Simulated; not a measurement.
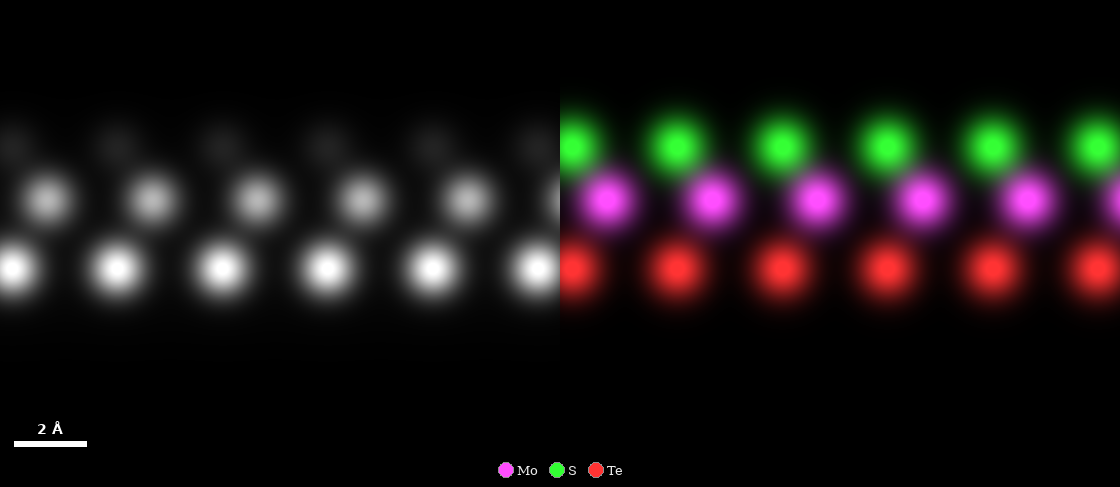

Cross-section of a slab, seen along a direction in its plane, the normal pointing up. The image is simulated as a sum over atoms of Z^1.8, blurred by a 1.18 Å probe (no channelling). The probe carries 15 % of its weight in a tail 2.5 times as wide. Structure used: coordinates from a relaxation with the program, DFT, PBE, plane waves, PAW; the starting structure was generated, so it need not be a known form of this composition. The right panel is a simulated map of the elements in the same area (atoms counted along the beam, one colour per element).

> How many atomic planes does the slab have, and what do they hold from top to bottom?

3 planes (atoms within 0.35 Å in height count as one plane):

```json
{"plane": "1", "content": "S", "depth below the top plane (Å)": "0.0"}
{"plane": "2", "content": "Mo", "depth below the top plane (Å)": "1.5"}
{"plane": "3", "content": "Te", "depth below the top plane (Å)": "3.4"}
```

> How thick is it, and how does it end on either side?

The outermost planes are 3.4 Å apart. The upper face ends in S and the lower in Te, so the sequence of planes is different from the two sides.

The model is a slab of composition TeMoS.
